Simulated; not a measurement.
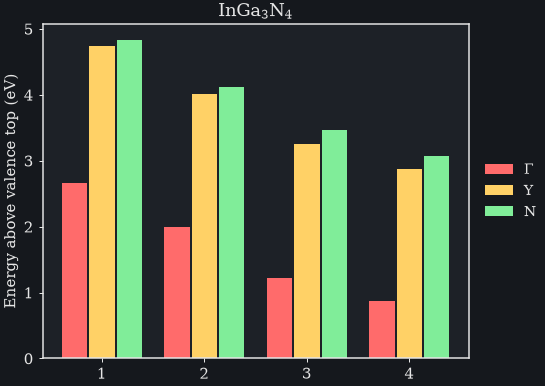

Lowest conduction level at each named k point, counted from the valence-band top at Γ, by several methods on one cell of InGa3N4 (ordered alloy on zincblende lattice), space group Cm, 8 atoms in the primitive cell, relaxed with r2SCAN; a = 5.66 Å, b = 5.66 Å, c = 5.68 Å, α = 99.48°, β = 99.48°, γ = 33.46°. All runs are without spin-orbit coupling and carry no moments. In reduced coordinates of the cell that was run, Y is (−0.5, −0.5, 1) and N is (0, −0.5, 0.5). The cell is at 5 GPa in PBE.

### Which column is which method? They are HSE06, PBE0, r2SCAN and PBE.

1 is PBE0; 2 is HSE06; 3 is r2SCAN; 4 is PBE.

| method | program | Γ (eV) | Y (eV) | N (eV) |
| --- | --- | --- | --- | --- |
| PBE | unnamed code | 0.87 | 2.87 | 3.07 |
| r2SCAN | unnamed code | 1.22 | 3.26 | 3.46 |
| HSE06 | unnamed code | 2.00 | 4.02 | 4.12 |
| PBE0 | unnamed code | 2.66 | 4.74 | 4.84 |

### Does HSE06 shift these levels rigidly from PBE?

The shifts are +1.13 eV at Γ, +1.15 eV at Y and +1.05 eV at N, and at points that aren't plotted +1.24 eV (Z), +1.23 eV (M), +1.26 eV (L) and +1.10 eV (I): over the named points that both runs hold, a spread of 0.21 eV on a mean of 1.17 eV, so one shift describes them only roughly.

Settings. PBE: built-in PAW set, 8×8×6 k mesh, 420 eV cutoff, Fermi-Dirac smearing of 0.02 eV. r2SCAN: built-in PAW set, 8×8×6 k mesh, 500 eV cutoff, fixed occupations. HSE06: built-in PAW set, 6×6×4 k mesh, 420 eV cutoff, fixed occupations. PBE0: built-in PAW set, 6×6×4 k mesh, 420 eV cutoff, fixed occupations.

The cell was built by a generator and needn't be a form met in nature. r2SCAN, HSE06 and PBE0: the PAW data sets were made with another functional. LDA, GGA and most meta-GGA functionals understate gaps. HSE06 and PBE0: the k mesh is thin for exact exchange. In reduced coordinates of the cell that was run, Z is (0, 0, −0.5), M is (0, −0.5, 0), L is (−0.5, −0.5, 0.5) and I is (−0.266, −0.734, 0.5).

Wall times with 8 atoms in the input: PBE band structure, 32 s; r2SCAN single point, 47 s; HSE06 single point, 11 min; PBE0 single point, 11 min. They ran on 4 threads of Intel Xeon at 2.5 GHz (Skylake/Cascade Lake). Launch command: `dft run input.yaml --threads 4 --pin off --max-ram 6451MiB --backend cpu --events-out ev --progress --plain --runs-dir out`. Each time covers all that its run computed. The hosts were shared with other jobs. The program was a development build.
